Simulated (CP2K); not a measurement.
## InP: single-point calculation

InP (2 atoms in the cell), computed with with the settings of its input (CP2K 2026.2).

The structure was built on a prototype by a generator. Some settings of this run were made unusual or wrong on purpose. The geometry comes from this level: r2SCAN.

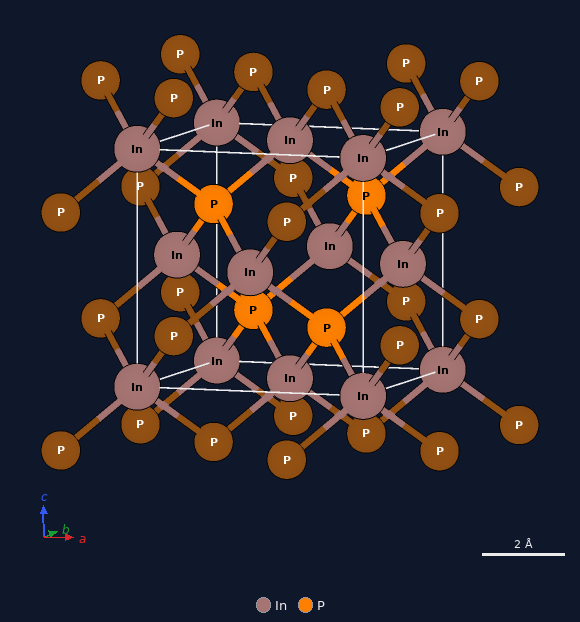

Figure 1. The structure (ball-and-stick view of the cell 4 times as large as that of the calculation, set on its symmetry axes, seen slightly off an axis; neighbours outside the cell are drawn fainter). An atom can appear more than once, as a periodic image. Near neighbours in the periodic cell (some may lie outside the picture): In has 4 P at 2.56 Å; P has 4 In at 2.56 Å.

### The input
```
&GLOBAL
 PROJECT run
 RUN_TYPE ENERGY_FORCE
 PRINT_LEVEL LOW
&END GLOBAL
&FORCE_EVAL
 METHOD QS
 STRESS_TENSOR ANALYTICAL
 &DFT
  BASIS_SET_FILE_NAME BASIS_MOLOPT
  POTENTIAL_FILE_NAME GTH_POTENTIALS
  &QS
   EXTRAPOLATION USE_GUESS
  &END QS
  &MGRID
   CUTOFF 350
   REL_CUTOFF 50
  &END MGRID
  &XC
   &XC_FUNCTIONAL PBE
   &END XC_FUNCTIONAL
  &END XC
  &KPOINTS
   SCHEME MONKHORST-PACK 5 5 5
   SYMMETRY F
   FULL_GRID F
  &END KPOINTS
  &SCF
   ADDED_MOS 8
   EPS_SCF 1e-6
   MAX_SCF 80
   &DIAGONALIZATION
   &END DIAGONALIZATION
   &MIXING
    METHOD BROYDEN_MIXING
    ALPHA 0.3
   &END MIXING
   &SMEAR
    METHOD FERMI_DIRAC
    ELECTRONIC_TEMPERATURE [K] 20000
   &END SMEAR
   &PRINT
    &ITERATION_INFO
    &END ITERATION_INFO
   &END PRINT
  &END SCF
  &PRINT
   &BAND_STRUCTURE
    FILE_NAME bands.bs
    ADDED_MOS 6
    &KPOINT_SET
     UNITS B_VECTOR
     SPECIAL_POINT 0.00000000 0.00000000 0.00000000
     NPOINTS 0
    &END KPOINT_SET
    &KPOINT_SET
     UNITS B_VECTOR
     SPECIAL_POINT -0.50000000 -0.50000000 0.00000000
     NPOINTS 0
    &END KPOINT_SET
    &KPOINT_SET
     UNITS B_VECTOR
     SPECIAL_POINT -0.37500000 -0.37500000 0.25000000
     NPOINTS 0
    &END KPOINT_SET
    &KPOINT_SET
     UNITS B_VECTOR
     SPECIAL_POINT -0.37500000 0.00000000 0.37500000
     NPOINTS 0
    &END KPOINT_SET
    &KPOINT_SET
     UNITS B_VECTOR
     SPECIAL_POINT 0.00000000 0.00000000 0.50000000
     NPOINTS 0
    &END KPOINT_SET
    &KPOINT_SET
     UNITS B_VECTOR
     SPECIAL_POINT -0.50000000 -0.25000000 0.25000000
     NPOINTS 0
    &END KPOINT_SET
   &END BAND_STRUCTURE
  &END PRINT
 &END DFT
 &SUBSYS
  &CELL
   A 4.17728655 0.00000000 0.00000000
   B 2.08864327 3.61763627 0.00000000
   C 2.08864327 1.20587876 3.41074018
  &END CELL
  &COORD
   SCALED
   In -0.00000000 0.00000000 0.00000000
   P 0.25000000 0.25000000 0.25000000
  &END COORD
  &KIND In
   BASIS_SET DZVP-MOLOPT-SR-GTH
   POTENTIAL GTH-PBE
  &END KIND
  &KIND P
   BASIS_SET DZVP-MOLOPT-SR-GTH
   POTENTIAL GTH-PBE
  &END KIND
 &END SUBSYS
 &PRINT
  &STRESS_TENSOR
  &END STRESS_TENSOR
  &FORCES
  &END FORCES
 &END PRINT
&END FORCE_EVAL
```

Run as:
```bash
cp2k.psmp -i run.inp
```

### The program's output
```
CP2K| version string:                                       CP2K version 2026.2
 CP2K|            -lib tblite libvori libbqb
 CP2K| Input file name                                                   run.inp

 GLOBAL| Force Environment number                                              1
 GLOBAL| Cholesky decomposition library                                ScaLAPACK
 GLOBAL| Direct generalized diagonalization requested                          F
 GLOBAL| Matrix multiplication library                                 ScaLAPACK

 GENERATE|  Preliminary Number of Bonds generated:                             0
 GENERATE|  Achieved consistency in connectivity generation.

 *******************************************************************************
 *******************************************************************************
 **                                                                           **
 **     #####                         ##              ##                      **
 **    ##   ##            ##          ##              ##                      **
 **   ##     ##                       ##            ######                    **
 **   ##     ##  ##   ##  ##   #####  ##  ##   ####   ##    #####    #####    **
 **   ##     ##  ##   ##  ##  ##      ## ##   ##      ##   ##   ##  ##   ##   **
 **   ##  ## ##  ##   ##  ##  ##      ####     ###    ##   ######   ######    **
 **    ##  ###   ##   ##  ##  ##      ## ##      ##   ##   ##       ##        **
 **     #######   #####   ##   #####  ##  ##  ####    ##    #####   ##        **
 **           ##                                                    ##        **
 **                                                                           **
 **                                                ... make the atoms dance   **
 **                                                                           **
 **                      J. Chem. Phys. 152, 194103 (2020)                    **
 **                                                                           **
 *******************************************************************************

 TOTAL NUMBERS AND MAXIMUM NUMBERS

  Total number of            - Atomic kinds:                                   2
                             - Atoms:                                          2
                             - Shell sets:                                     2
                             - Shells:                                        12
                             - Primitive Cartesian functions:                 10
                             - Cartesian basis functions:                     44
                             - Spherical basis functions:                     38

  Maximum angular momentum of- Orbital basis functions:                        3
                             - Local part of the GTH pseudopotential:          0
                             - Non-local part of the GTH pseudopotential:      4

 SCF PARAMETERS         Density guess:                                    ATOMIC
                        --------------------------------------------------------
                        max_scf:                                              80
                        max_scf_history:                                       0
                        max_diis:                                              4
                        --------------------------------------------------------
                        eps_scf:                                        1.00E-06
                        eps_scf_history:                                0.00E+00
                        eps_diis:                                       1.00E-01
                        eps_eigval:                                     1.00E-05
                        --------------------------------------------------------
                        level_shift [a.u.]:                             0.000000
                        added MOs                                         8    0
                        --------------------------------------------------------
                        Mixing method:                            BROYDEN_MIXING
                                                charge density mixing in g-space
                        --------------------------------------------------------
                        Smear method:                                FERMI_DIRAC
                        Electronic temperature [K]:                      20000.0
                        Electronic temperature [a.u.]:                  6.33E-02
                        Accuracy threshold:                             1.00E-10
                        --------------------------------------------------------
                        No outer SCF

 Extrapolation method: initial_guess

 Number of electrons:                                                         18
 Number of occupied orbitals:                                                  9
 Number of molecular orbitals:                                                17

 Number of orbital functions:                                                 38
 Number of independent orbital functions:                                     38

 SCF WAVEFUNCTION OPTIMIZATION

  ------------------------------------------------------------------------------
     1 NoMix/Diag. 0.30E+00    0.5     0.84231939       -62.9914892223 -6.30E+01
     2 Broy./Diag. 0.30E+00    0.8     0.08477584       -63.1088408789 -1.17E-01
     3 Broy./Diag. 0.30E+00    0.8     0.07417848       -63.0689309852  3.99E-02
     4 Broy./Diag. 0.30E+00    0.8     0.00181320       -63.0514431526  1.75E-02
     5 Broy./Diag. 0.30E+00    0.8     0.00088077       -63.0533443208 -1.90E-03
     6 Broy./Diag. 0.30E+00    0.8     0.00017620       -63.0509092681  2.44E-03
     7 Broy./Diag. 0.30E+00    0.8     0.00001310       -63.0496385459  1.27E-03
     8 Broy./Diag. 0.30E+00    0.8     0.00004028       -63.0495734810  6.51E-05
     9 Broy./Diag. 0.30E+00    0.8     0.00000061       -63.0496358271 -6.23E-05

  *** SCF run converged in     9 steps ***

  Electronic density on regular grids:        -17.9999999976        0.0000000024
  Core density on regular grids:               17.9999999980       -0.0000000020
  Total charge density on r-space grids:        0.0000000005
  Total charge density g-space grids:           0.0000000005

  Overlap energy of the core charge distribution:               0.00000000007595
  Self energy of the core charge distribution:               -106.35184076003340
  Core Hamiltonian energy:                                     31.82811411869163
  Hartree energy:                                              20.89322358398232
  Exchange-correlation energy:                                 -9.10734790870636
  Electronic entropic energy:                                  -0.31178480121378
  Fermi energy:                                                 0.18533427215983

  Total energy:                                               -63.04963582705587
  Total energy (extrapolated to T->0):                        -62.89374342644899

 KPOINTS| Band Structure Calculation
 KPOINTS| Number of k-point sets                                               6
 KPOINTS| Number of added MOs/bands                                            6
 KPOINTS| Number of k-points in set    1                                       1
 KPOINTS| In units of b-vector [2pi/Bohr]
 KPOINTS| Special point     1 not specifi     0.000000     0.000000     0.000000
 KPOINTS| Time for k-point line                                            0.004
 KPOINTS| Number of k-points in set    2                                       1
 KPOINTS| In units of b-vector [2pi/Bohr]
 KPOINTS| Special point     1 not specifi    -0.500000    -0.500000     0.000000
 KPOINTS| Time for k-point line                                            0.004
 KPOINTS| Number of k-points in set    3                                       1
 KPOINTS| In units of b-vector [2pi/Bohr]
 KPOINTS| Special point     1 not specifi    -0.375000    -0.375000     0.250000
 KPOINTS| Time for k-point line                                            0.003
 KPOINTS| Number of k-points in set    4                                       1
 KPOINTS| In units of b-vector [2pi/Bohr]
 KPOINTS| Special point     1 not specifi    -0.375000     0.000000     0.375000
 KPOINTS| Time for k-point line                                            0.004
 KPOINTS| Number of k-points in set    5                                       1
 KPOINTS| In units of b-vector [2pi/Bohr]
 KPOINTS| Special point     1 not specifi     0.000000     0.000000     0.500000
 KPOINTS| Time for k-point line                                            0.003
 KPOINTS| Number of k-points in set    6                                       1
 KPOINTS| In units of b-vector [2pi/Bohr]
 KPOINTS| Special point     1 not specifi    -0.500000    -0.250000     0.250000
 KPOINTS| Time for k-point line                                            0.003

 ENERGY| Total FORCE_EVAL ( QS ) energy [hartree]            -63.049637134317734

 FORCES| Atomic forces [hartree/bohr]
 FORCES|   Atom     x               y               z               |f|
 FORCES|      1  1.94712094E-08  8.61373789E-07 -4.20434223E-07   9.58701657E-07
 FORCES|      2 -1.48856324E-08 -8.58721532E-07  4.22305000E-07   9.57061003E-07
 FORCES| Sum     4.58557698E-09  2.65225651E-09  1.87077653E-09
 FORCES| Total atomic force                                       5.61798768E-09

 STRESS| Analytical stress tensor [bar]
 STRESS|                        x                   y                   z
 STRESS|      x        1.32354432094E+05  -4.14354083999E-01  -3.66778212715E-01
 STRESS|      y       -4.14354083999E-01   1.32352283845E+05  -5.53811218753E+00
 STRESS|      z       -3.66778212715E-01  -5.53811218753E+00   1.32351472871E+05
 STRESS| 1/3 Trace                                             1.32352729604E+05
 STRESS| Determinant                                           2.31845519092E+15

 STRESS| Eigenvectors and eigenvalues of the analytical stress tensor [bar]
 STRESS|                        1                   2                   3
 STRESS| Eigenvalues   1.32346288175E+05   1.32354468367E+05   1.32357432269E+05
 STRESS|      x           0.067474692235      0.997556908048     -0.018093676072
 STRESS|      y           0.679487258389     -0.032666063558      0.732959749221
 STRESS|      z           0.730578011984     -0.061750655848     -0.680031341121
```

### Outcome

```tsv
quantity	value
outcome	converged
space group (tolerance 0.01 Å)	F-43m (216)
electrons treated	18
free energy	−1715.6680 eV
band gap	0.65 eV
pressure	13.24 GPa
largest force (length of the vector)	under 0.001 eV/Å
hardware	2 threads of Arm Neoverse V2, 128 GiB of memory available, shared host
wall time	9.7 s (CPU time 16 s)
peak memory	0.24 GiB
```

Some settings of this run were drawn to be unusual or wrong. It converged; results that depend on the unusual settings are not reference values.
